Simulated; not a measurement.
```cif
data_structure
_symmetry_space_group_name_H-M 'P 1'
_symmetry_Int_Tables_number 1
_cell_length_a 4.1697
_cell_length_b 4.1697
_cell_length_c 7.8490
_cell_angle_alpha 90.000
_cell_angle_beta 90.000
_cell_angle_gamma 90.000
_cell_volume 136.47
loop_
_atom_site_label
_atom_site_type_symbol
_atom_site_fract_x
_atom_site_fract_y
_atom_site_fract_z
_atom_site_occupancy
Pr1 Pr 0.00000 0.50000 0.16000 1
Pr2 Pr 0.50000 0.00000 0.84000 1
O1 O 0.00000 0.00000 0.00000 1
O2 O 0.50000 0.50000 0.00000 1
Br1 Br 0.00000 0.50000 0.64000 1
Br2 Br 0.50000 0.00000 0.36000 1
```

Space group P4/nmm; built by placing these elements on a known structure type; computed pressure about −7 GPa in this cell; the SCF solution may not be the lowest one; no Hubbard U on the f states.

These are results of DFT, PAW plane waves, r2SCAN, spin-orbit, not measurements.

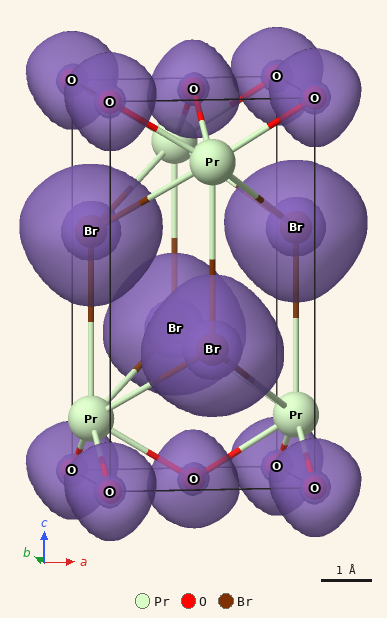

PrBrO. Isosurface of the electron localisation function at 0.65 (purple), seen slightly off an axis. Core shells are left out. Sticks mark near contacts.

Q: Describe the localisation domains.

A: The ELF exceeds this value in two regions wrapped around Br (the valence shell of each) and two regions wrapped around O (the valence shell of each), counted in one cell of 6 atoms. Regions shared between cells count once. Profiles from the grid: Pr–O (2.43 Å): the ELF peaks at about 0.85 in the valence shell of O, 0.6 Å from its nucleus, and drops to about 0.15 between the two atoms; no shared electron pair shows on this line. Pr–Br (3.34 Å): the ELF is about 0.10 at the midpoint: no localised pair shows between them.

Cost: the run behind this (6 atoms in its input) took 1.8 min on 2 threads (processor not recorded). The program was a development build.
